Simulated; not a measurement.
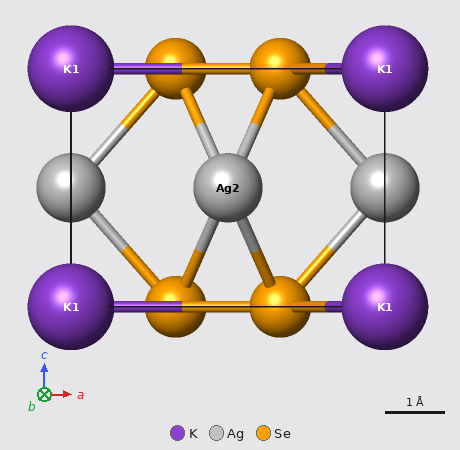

This is the input geometry for a relaxation of solid KAg3Se2 (built on the ScCo3B2-191 type type). The picture is a ball-and-stick view of the cell of the calculation, seen along the b axis.

Method: DFT, r2SCAN+rVV10, plane waves, PAW.

Input
```yaml
crystal:
  lattice:
    - [6.2454793484, 0.0, 0.0]
    - [-3.1227396742, 5.4087437745, 0.0]
    - [0.0, 0.0, 4.1030404374]
  atoms:
    - { symbol: K, position: [0.0, 0.0, 0.0] }
    - { symbol: Ag, position: [0.5, 0.0, 0.5] }
    - { symbol: Ag, position: [0.0, 0.5, 0.5] }
    - { symbol: Ag, position: [0.5, 0.5, 0.5] }
    - { symbol: Se, position: [0.3333333333, 0.6666666667, 0.0] }
    - { symbol: Se, position: [0.6666666667, 0.3333333333, 0.0] }
kpoints:
  mp_grid: { grid: [6, 6, 6] }
hamiltonian:
  xc: r2scan
  dispersion: rvv10
scf:
  occupations: { method: fermi_dirac, width: 0.03 }
relax:
  f_tol: 0.01
  cell: {}
  max_steps: 120
output:
  write_density: true
  write_potential: true
  elf: true
  volumetric_format: npy
```

Run as
```bash
dft run input.yaml --threads 2 --pin off --max-ram 2211MiB --backend cpu --events-out ev --progress --plain --runs-dir out
```

What does the optimiser find from here?

Answer. After 3 accepted moves (4 points after the start) the energy has fallen by 18.7 meV per cell of the calculation. All forces vanish by symmetry, so only the cell relaxes. Pressure: 1.50 GPa at the start and 0.01 GPa at the end. At 1 point the geometry stayed and the basis and grid were re-selected for the new cell (energy shift of 1.1 meV per cell of the calculation at most each time). No atom moves by more than 0.005 Å relative to the cell. The drawn cell changes as follows: a = b 6.245 → 6.327 Å (+1.3 %), c 4.103 → 4.121 Å (+0.4 %); the volume changes by +3.1 %. Near-neighbour distances that change, for instance: K1–Se5 3.606 → 3.653 Å, Ag2–Se5 2.731 → 2.753 Å. The space group stays P6/mmm (No. 191).

History of the run:

| step | E − E(0), meV/atom | pressure, GPa | volume, Å³/atom | note |
| --- | --- | --- | --- | --- |
| 0 | 0.00 | 1.50 | 23.100 |  |
| 1 | -2.68 | -0.27 | 23.875 |  |
| 2 | -2.92 | -0.01 | 23.802 |  |
| 3 | -2.93 | 0.01 | 23.810 |  |
| 4 | -3.12 | 0.01 | 23.810 | same geometry, new basis |

The structure at the end:

```xyz
6
Lattice="6.3268 0.0000 0.0000 -3.1634 5.4791 0.0000 0.0000 0.0000 4.1212" Properties=species:S:1:pos:R:3 pbc="T T T"
K     0.0000    0.0000    4.1212
Ag    3.1634    0.0000    2.0606
Ag   -1.5817    2.7396    2.0606
Ag    1.5817    2.7396    2.0606
Se    0.0000    3.6528    4.1212
Se    3.1634    1.8264    4.1212
```

After the run, drawn alike:

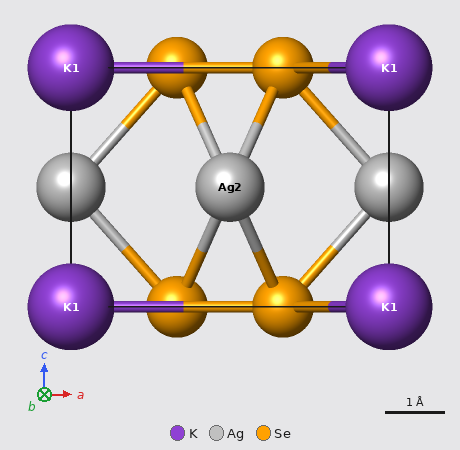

The r2SCAN+rVV10 relaxation behind this (6 atoms in its input) took 3.4 min (wall time) on 2 threads of Intel Xeon at 2.5 GHz (Skylake/Cascade Lake), with a peak memory of 1.1 GiB. The host was shared, and the program was a development build.
